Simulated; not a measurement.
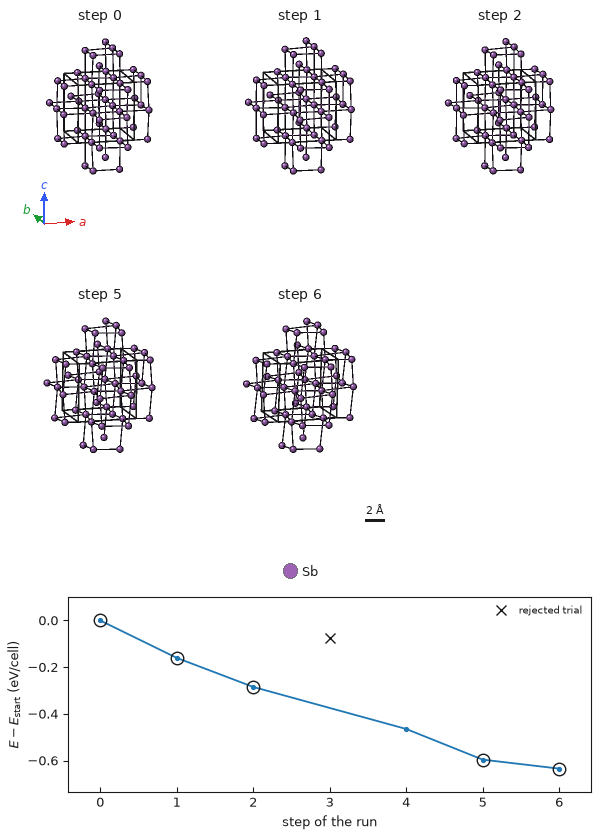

Frames of a relaxation of crystalline Sb (a generated structure, set up in P1) (coarse preliminary run), marked on the history of the run. The picture is a ball-and-stick view of the cell of the calculation, seen slightly off an axis.

Computed with DFT PBE, scalar-relativistic, plane waves, PAW. Settings: plane-wave cutoff 420 eV; k-point mesh 4 × 4 × 4; occupations gaussian; smearing width 0.2 eV; no spin polarisation; cell and atoms relaxed; force threshold 0.025 eV/Å; at most 60 steps.

What happens along the run?

The run was cut off at its time limit before the relaxation converged, so the last structure is only a point on the way. After 5 accepted moves (6 points after the start) the energy has fallen by 0.635 eV per cell of the calculation. The largest force component goes from 0.21 to 0.058 eV/Å. The pressure goes from 3.26 to 0.30 GPa. The line search rejected the trial step at point 3 of the run, counted from 0. The largest move relative to the cell is that of a Sb atom, 0.24 Å along [−3 3 −1]. The volume changes by +9.5 %, with a 6.120 → 6.332 Å (+3.5 %), b 6.044 → 6.327 Å (+4.7 %), c 6.245 → 6.333 Å (+1.4 %), α 90.0° → 92.8°, β 90.2° → 87.2°, γ 89.1° → 92.8°. Some distances before and after: Sb–Sb 2.993 → 3.414 Å, Sb–Sb 3.018 → 3.418 Å, Sb–Sb 3.049 → 3.410 Å, Sb–Sb 3.073 → 3.416 Å. Among the angles between lasting bonds that change: Sb–Sb–Sb 92.7° → 79.1°, Sb–Sb–Sb 90.6° → 79.5°, Sb–Sb–Sb 179.8° → 169.3°. The space group stays P1 (No. 1). From step 0 to 1: a Sb atom moves most (0.06 Å), volume +9.4 %, energy −0.160 eV per cell of the calculation. From step 1 to 2: Sb atoms move most (0.04 Å), volume −2.1 %, energy −0.124 eV per cell of the calculation. From step 2 to 5: Sb atoms move most (0.11 Å), volume +0.8 %, energy −0.311 eV per cell of the calculation. From step 5 to 6: Sb atoms move most (0.04 Å), volume +1.4 %, energy −38.6 meV per cell of the calculation.

The PBE cell relaxation behind this (8 atoms in its input) was stopped at its time limit after 9.5 min of wall time on one thread of Arm Neoverse V1, with a peak memory of 0.67 GiB. The command was `dft run input.yaml --threads 1 --pin off --max-ram 2560MiB --backend cpu --events-out ev --progress --plain --runs-dir out`. The host was shared with other jobs. The program was a development build.
